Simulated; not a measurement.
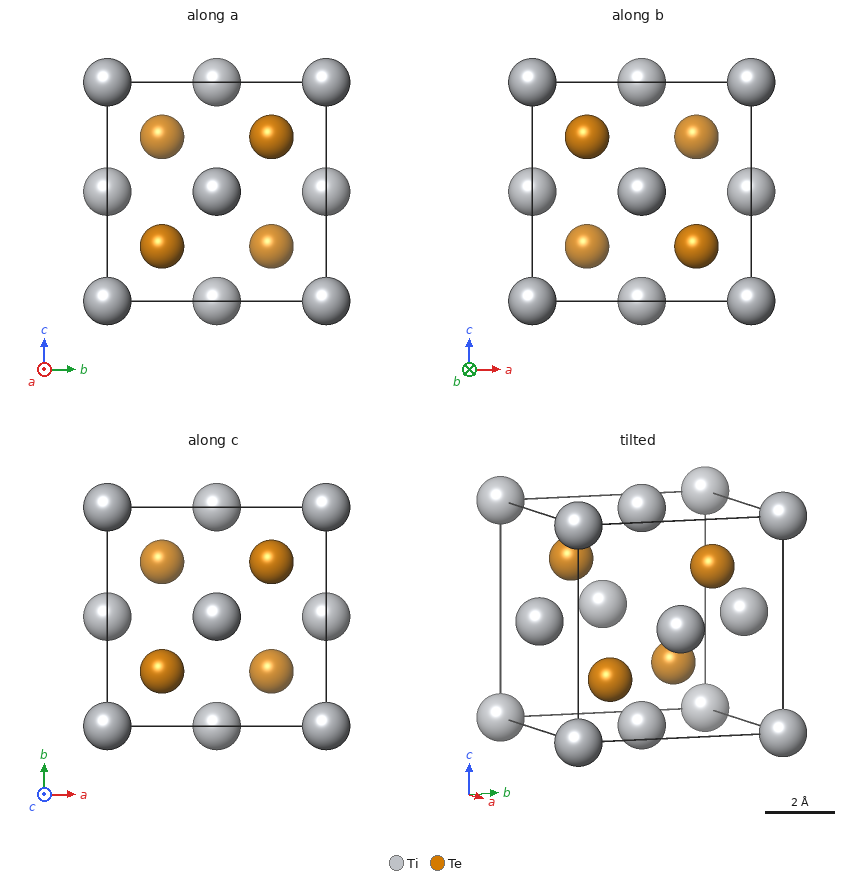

Spheres-only model, viewed along the a axis, along the b axis, along the c axis and slightly off an axis. The conventional unit cell is drawn as a box.

Lattice parameters: a = 6.3786 Å, b = 6.3786 Å, c = 6.3786 Å, α = 90.000°, β = 90.000°, γ = 90.000°.

Question: Reconstruct the structure as a CIF in P1 with every atom of the cell.

Answer:
```cif
data_structure
_symmetry_space_group_name_H-M 'P 1'
_symmetry_Int_Tables_number 1
_cell_length_a 6.3786
_cell_length_b 6.3786
_cell_length_c 6.3786
_cell_angle_alpha 90.000
_cell_angle_beta 90.000
_cell_angle_gamma 90.000
_cell_volume 259.52
loop_
_atom_site_label
_atom_site_type_symbol
_atom_site_fract_x
_atom_site_fract_y
_atom_site_fract_z
_atom_site_occupancy
Ti1 Ti 0.0000 0.0000 0.0000 1
Te1 Te 0.2500 0.2500 0.7500 1
Ti2 Ti 0.0000 0.5000 0.5000 1
Te2 Te 0.2500 0.7500 0.2500 1
Ti3 Ti 0.5000 0.0000 0.5000 1
Te3 Te 0.7500 0.2500 0.2500 1
Ti4 Ti 0.5000 0.5000 0.0000 1
Te4 Te 0.7500 0.7500 0.7500 1
```

The structure was taken from a structure type filled with these elements by a generator (whether the compound takes this form wasn't checked). Earlier steps of the study, as a rule a relaxation of our own, may have changed the cell and positions, so they can lie some per cent off the listed ones. A calculation with the program used it as input.

The run behind this (2 atoms in its input, 2 SCF iterations) took 39 s of wall time on 2 threads of Arm Neoverse V1, with a peak memory of 0.49 GiB. The command was `dft run input.yaml --threads 2 --pin off --max-ram 2662MiB --backend cpu --events-out ev --progress --plain --runs-dir out`. The host was shared with other jobs. The program was a development build.
